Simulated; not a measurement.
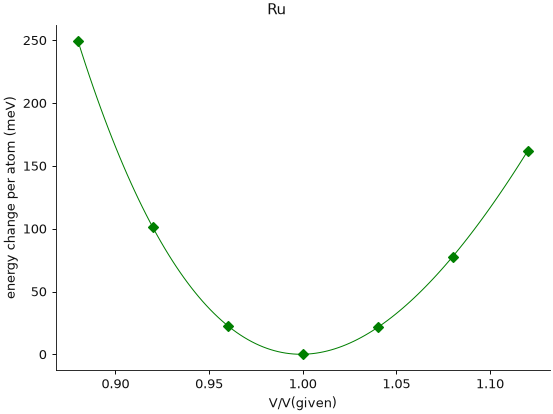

The figure shows the energy change per atom against V/V(given) for Ru, space group P6/mmm (No. 191).

The given structure:
```
CELL_PARAMETERS angstrom
4.23978 0.00000 0.00000
-2.11989 3.67176 0.00000
0.00000 0.00000 2.66517
ATOMIC_POSITIONS crystal
Ru 0.00000 0.00000 0.00000
Ru 0.33333 0.66667 0.50000
Ru 0.66667 0.33333 0.50000
```

Calculation: plane-wave DFT, scalar-relativistic PAW made under PBE with cores redone for the functional, no dispersion; the given relaxed cell is scaled uniformly, energy at zero smearing counts from the unscaled cell, pressure at the given Fermi-Dirac smearing is positive in compression. Level: r2SCAN, no spin polarisation.

wave cutoff 500 eV; smearing width 0.1 eV; k mesh 10×10×13.

V(given) is 13.83 Å³/atom.

This calculation gives: equilibrium volume 13.82 Å³/atom and bulk modulus 319 GPa.

Now the level changes from r2SCAN to PBE, each curve being scaled from that level's own relaxed cell. The second calculation uses wave cutoff 420 eV. Predict the effect.

The equilibrium volume rises from 13.82 to 14.10 Å³/atom (+2.0 %) and the bulk modulus falls from 319 to 294 GPa (−7.8 %).

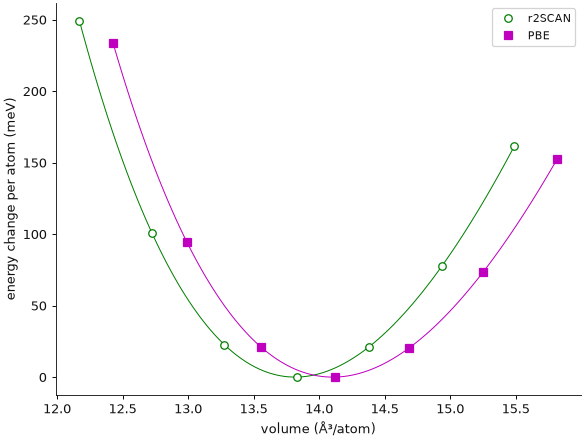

The two results together.

V0 and the bulk modulus come from third-order Birch–Murnaghan fits.

Wall-clock times with 3 atoms in the input: PBE equation of state (7 runs), 6.1 to 12 s each; r2SCAN equation of state (7 runs), 17 to 30 s each. They ran on one thread of Intel Xeon Platinum 8259CL (Skylake/Cascade Lake). Each time covers all that its run computed. The hosts were shared with other jobs. The program was a development build.
